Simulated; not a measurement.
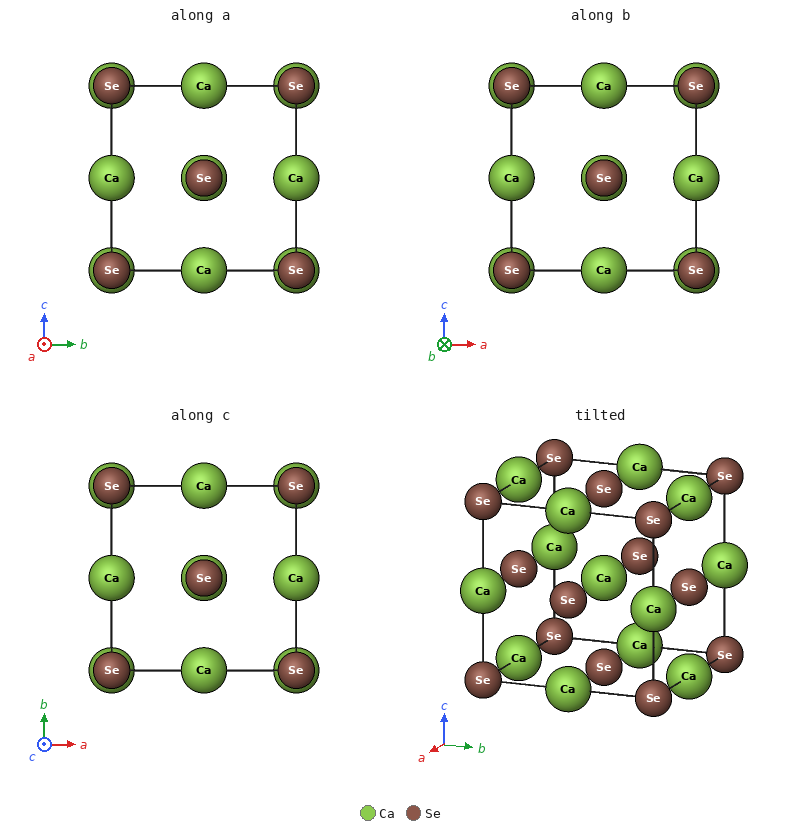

Spheres-only representation of a periodic structure, projected along the a axis, along the b axis, along the c axis and slightly off an axis. The conventional unit cell is drawn as a box.

Lattice parameters: a = 5.957 Å, b = 5.957 Å, c = 5.957 Å, α = 90.00°, β = 90.00°, γ = 90.00°. Put a along x and b in the xy plane.

Write down what is shown as a POSCAR file.

Answer.
```
Ca Se
1.0
     5.957    0.000    0.000
     0.000    5.957    0.000
     0.000    0.000    5.957
Ca Se
4 4
Direct
  0.5000 0.0000 0.0000
  0.5000 0.5000 0.5000
  0.0000 0.0000 0.5000
  0.0000 0.5000 0.0000
  0.0000 0.0000 0.0000
  0.0000 0.5000 0.5000
  0.5000 0.0000 0.5000
  0.5000 0.5000 0.0000
```

It goes back to a structure based on an entry of the Crystallography Open Database. Relaxation method: DFT PBE, scalar-relativistic, plane waves, PAW.

The PBE cell relaxation behind this (2 atoms in its input) took 11 s of wall time on one thread of Intel Xeon at 2.5 GHz (Skylake/Cascade Lake), with a peak memory of 0.36 GiB. The host was shared with other jobs. The program was a development build.
